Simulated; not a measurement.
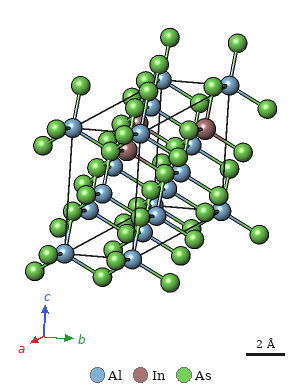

This is the input geometry for a relaxation of crystalline Al₃InAs₄ (a generated structure, set up in Cm). The picture is a ball-and-stick view of the conventional cell (2 times the calculation's cell), seen slightly off an axis. Lengths and directions refer to the drawn axes.

Computed with an electronic-structure code, DFT, PBE, plane waves, PAW.

The input:
```yaml
crystal:
  lattice:
    - [6.512838488, -1.9636946895, 0.0]
    - [6.512838488, 1.9636946895, 0.0]
    - [-1.1841524524, 0.0, 6.6985778322]
  atoms:
    - { symbol: Al, position: [0.0, 0.0, 0.0] }
    - { symbol: Al, position: [0.5, 0.5, 0.5] }
    - { symbol: Al, position: [0.25, 0.25, 0.75] }
    - { symbol: In, position: [0.75, 0.75, 0.25] }
    - { symbol: As, position: [0.5625, 0.5625, 0.1875] }
    - { symbol: As, position: [0.0625, 0.0625, 0.6875] }
    - { symbol: As, position: [0.8125, 0.8125, 0.9375] }
    - { symbol: As, position: [0.3125, 0.3125, 0.4375] }
kpoints:
  mp_grid: { grid: [6, 6, 4] }
hamiltonian:
  xc: pbe
scf:
  occupations: { method: fermi_dirac, width: 0.02 }
relax:
  f_tol: 0.005
  cell: {}
output:
  write_density: true
  write_potential: true
  elf: true
  volumetric_format: npy
```

Run as
```bash
dft run input.yaml --threads 2 --pin off --max-ram 29491MiB --backend cpu --events-out ev --progress --plain --runs-dir out
```

Q: What does the optimiser find from here?

A: After 5 accepted moves (7 points after the start) the energy has fallen by 1.397 eV per cell of the calculation. Largest force component: 2.1 eV/Å at the start, 0.001 eV/Å at the end. The pressure goes from 13.91 to −0.01 GPa. At 2 points the geometry stayed and the basis and grid were re-selected for the new cell (energy shift of 9.7 meV per cell of the calculation at most each time). As8 moves most relative to the cell: 0.15 Å along [−1 0 −3]. Largest moves by element: As 0.15 Å, Al 0.05 Å, In 0.01 Å. The volume changes by +16.0 %, with a 13.026 → 13.685 Å (+5.1 %), b 3.927 → 4.128 Å (+5.1 %), c 6.802 → 7.148 Å (+5.1 %). Among the contacts that change: In4–As5 2.405 → 2.664 Å, In4–As7 2.405 → 2.642 Å, In4–As8 2.405 → 2.624 Å, Al1–As6 2.405 → 2.518 Å. Among the angles between lasting bonds that change: As8–In4–As8 109.5° → 103.7°, In4–As8–In4 109.5° → 103.7°, Al2–As8–Al3 109.5° → 114.4°. The space group stays Cm (No. 8). Cost: 2 min on 2 threads of AMD EPYC 7R13 Processor (Zen 3), on a shared host, peak memory 0.83 GiB.

The structure at the end:

```xyz
8
Lattice="6.8427 -2.0640 0.0006 6.8427 2.0640 0.0006 -1.2435 0.0000 7.0392" Properties=species:S:1:pos:R:3 pbc="T T T"
Al   12.4200    0.0000    7.0051
Al    6.2495    0.0000    3.5573
Al    2.4891    0.0000    5.2819
In    9.9441    0.0000    1.7536
As    7.3202    0.0000    1.2938
As    0.0353    0.0000    4.8479
As    9.9932    0.0000    6.4889
As    3.8044    0.0000    3.2125
```

The end point in the same view:

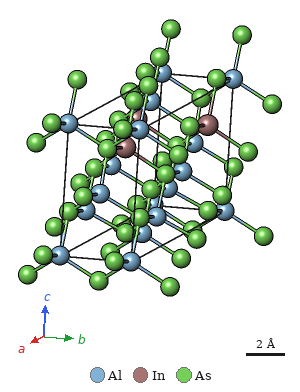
